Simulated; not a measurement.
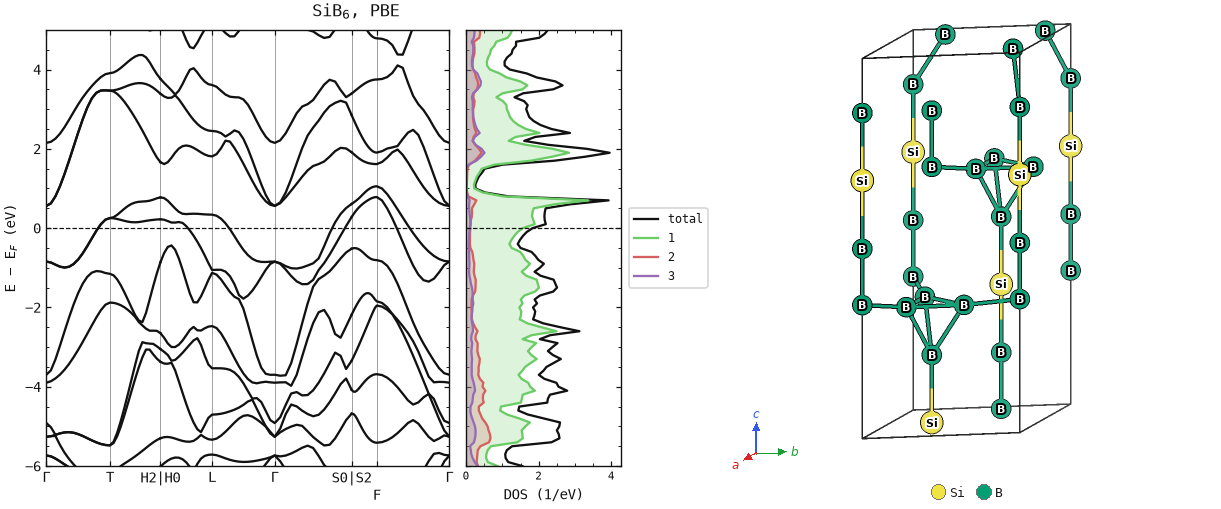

Band structure and density of states, beside the structure. Energies are counted from the Fermi level. The partial curves are projected on Löwdin-orthogonalised atomic shells.

Calculation on SiB₆, space group R3m, 7 atoms in the cell.

Method: DFT PBE, scalar-relativistic, plane waves, PAW, no spin polarisation, 12×12×12 k mesh, 420 eV cutoff, Gaussian smearing of 0.1 eV.

The numbered curves are projections. Which is which? The candidates: B 2p, B 2s, Si 3p.

1 is B 2p; 2 is B 2s; 3 is Si 3p.

Is there a gap at the Fermi level?

A metal: 2 bands cross the Fermi level along this path.

The structure is an invented one, so it need not be a known or stable phase.

Cost: the PBE single point behind this (7 atoms in its input) needed 3.5 min (wall time) on one thread of Arm Neoverse V1, with a peak memory of 0.63 GiB. The host was shared, so the time is rough. The program was a development build.
